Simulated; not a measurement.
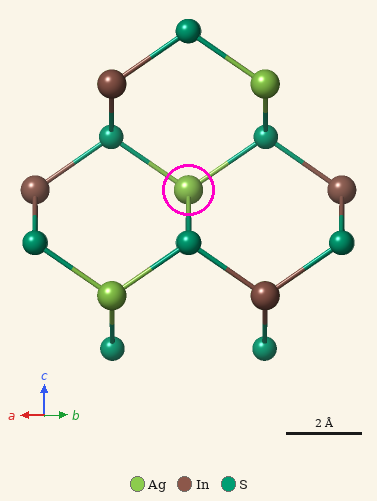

Perfect InAgS2. Style: ball-and-stick. Shown: the atoms within 5.4 Å of one point, in a slice 5.0 Å thick across the line of sight, along [110].

These are results of DFT, PBEsol, PAW, plane waves, not measurements. (plane-wave cutoff 420 eV; k-point mesh 1 × 1 × 1; mesh shifted by (0.25, 0.25, 0.25); no spin polarisation) Fermi-Dirac smearing of 0.01 eV. A uniform background neutralises the charged cell. The axes drawn are those of the host's conventional cell.

A silver atom is taken out (a vacancy) at the ringed place, in charge state −1. The supercell has 64 sites, and the atoms are relaxed at the host's cell.

Predict the relaxed surroundings of the defect.

Answer. Around the empty Ag site the host had 4 S at 2.51 Å; after relaxation the nearest atoms are 4 S at 2.29 to 2.36 Å. Of the host's atoms, a sulfur atom moves furthest from its site, by 0.23 Å.

The relaxed defect, seen from the same direction:

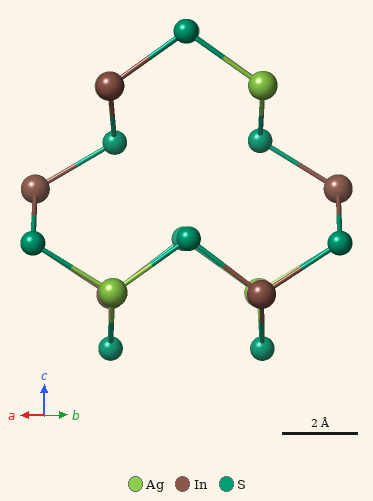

Limits of the set-up: the cell is charged, on a uniform background, and energies carry no finite-size correction.

The PBEsol relaxation behind this (63 atoms in its input) needed 10 s (wall time) on one NVIDIA GB300 GPU, with 8 threads of Arm Neoverse V2. Launch command: `dft run in.yaml --threads 8 --pin off --max-ram 118750MiB --runs-dir r --events-out ev --progress --plain --backend cuda --devices 0,`. The machine was shared with other jobs. The program was a development build.
